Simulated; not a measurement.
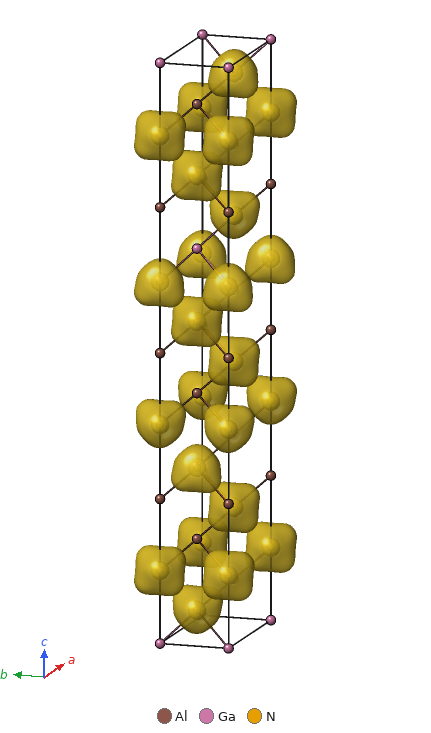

The picture shows: Al₃GaN₄. Isosurface of the ELF at 0.6 (yellow), seen at an oblique angle. Only the valence region is drawn (cores and ρ < 0.01 e/Å³ removed). Sticks mark near contacts.

Space group R-3m; a cell that goes back to a database of computed crystals (as listed there, or changed since), not necessarily the ambient phase; started from the Mg3ZnO4-166 prototype, which need not be the ambient phase.

Theory: DFT, r2SCAN+rVV10, plane waves, PAW.

The calculation's input:

```
crystal:
  lattice:
    - [1.4419012916, 0.8324820989, 9.4264539478]
    - [-1.4419012916, 0.8324820989, 9.4264539478]
    - [0.0, -1.6649641978, 9.4264539478]
  atoms:
    - { symbol: Al, position: [0.7511201623, 0.7511201623, 0.7511201623] }
    - { symbol: Al, position: [0.5, 0.5, 0.5] }
    - { symbol: Al, position: [0.2488798377, 0.2488798377, 0.2488798377] }
    - { symbol: Ga, position: [0.0, 0.0, 0.0] }
    - { symbol: "N", position: [0.8744249351, 0.8744249351, 0.8744249351] }
    - { symbol: "N", position: [0.6226905826, 0.6226905826, 0.6226905826] }
    - { symbol: "N", position: [0.3773094174, 0.3773094174, 0.3773094174] }
    - { symbol: "N", position: [0.1255750649, 0.1255750649, 0.1255750649] }
kpoints:
  mp_grid: { grid: [12, 12, 12] }
  band_path:
    path:
      - [0.0, 0.0, 0.0]
      - [0.5, 0.5, 0.5]
      - [0.8281338302, 0.1718661698, 0.5]
      - [0.5, -0.1718661698, 0.1718661698]
      - [0.5, 0.0, 0.0]
      - [0.3359330849, -0.3359330849, 0.0]
      - [0.6640669151, 0.0, 0.3359330849]
      - [0.5, 0.0, 0.5]
    npoints: 1
hamiltonian:
  xc: r2scan
  dispersion: rvv10
scf:
  occupations: { method: fermi_dirac, width: 0.03 }
  n_extra_bands: 6
output:
  forces: true
  stress: true
  eigenvalues: true
  write_density: true
  write_potential: true
  elf: true
  volumetric_format: npy
```

Run with:

```sh
dft run input.yaml --threads 4 --pin off --max-ram 4608MiB --backend cpu --events-out ev --progress --plain --runs-dir out
```

Below, planes, directions and counts refer to the conventional cell (a = 2.88 Å, b = 2.88 Å, c = 28.28 Å, α = 90.00°, β = 90.00°, γ = 120.00°).

> Identify the bonds, lone pairs and shells in this picture.

At this value the surface marks out twelve regions on N in which the atom's valence shell and bonds are merged, counted in one cell of 24 atoms. Any copies at cell faces, edges or corners count once.

Values along some short contacts:
Al–N (2.02 Å): the ELF peaks at about 0.85 in the valence shell of N, 0.8 Å from its nucleus, and is about 0.80 at the midpoint. Ga–N (2.08 Å): the ELF peaks at about 0.80 in the valence shell of N, 0.7 Å from its nucleus, and is about 0.35 at the midpoint.

> Does the calculation give a band gap?

It is gapped, with a Kohn–Sham gap of 3.9 eV on the k-point mesh (the band edges may lie off the mesh, which would make the gap smaller).

The r2SCAN+rVV10 single point behind this (8 atoms in its input) took 17 s on 4 threads of Arm Neoverse V2, with a peak memory of 0.84 GiB. The host was shared, so the time is rough. The program was a development build.
